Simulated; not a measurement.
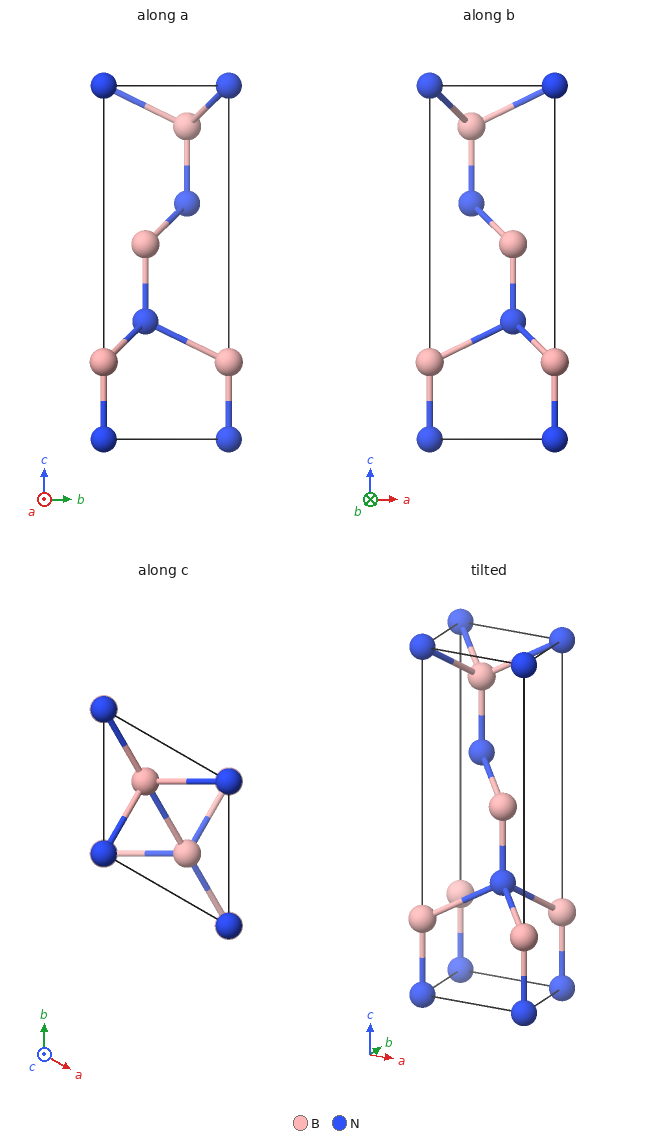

We look at a ball-and-stick model of the crystal along the a axis, along the b axis, along the c axis and slightly off an axis. The wireframe shows the conventional unit cell.

Lattice parameters: a = 2.563 Å, b = 2.563 Å, c = 6.278 Å, α = 90.00°, β = 90.00°, γ = 120.00°.

Q: Convert the drawing into a table of Wyckoff sites, with free fractional coordinates to two decimals.

A: Space group R3m:H (No. 160).
```json
{"atom": "B", "site": "3a", "x": "0.3333", "y": "0.6667", "z": "0.88"}
{"atom": "N", "site": "3a", "x": "0.3333", "y": "0.6667", "z": "0.6667"}
```

The starting point was a structure type filled with these elements by a generator (whether the compound takes this form wasn't checked). The cell was then strained or its atoms displaced on purpose. It was run through an electronic-structure code as a DFT input.

At this level of theory the cell isn't at rest (compressed, at 16 GPa and force components up to 4.1 eV/Å), so its distances can differ from those at equilibrium, the more so the softer the solid.

Cost: the run behind this (2 atoms in its input) needed 4.8 s on one thread (processor not recorded). The command was `dft run input.yaml --threads 1 --pin off --max-ram 2048MiB --backend cpu --events-out ev --progress --plain --runs-dir out`. The program was a development build.
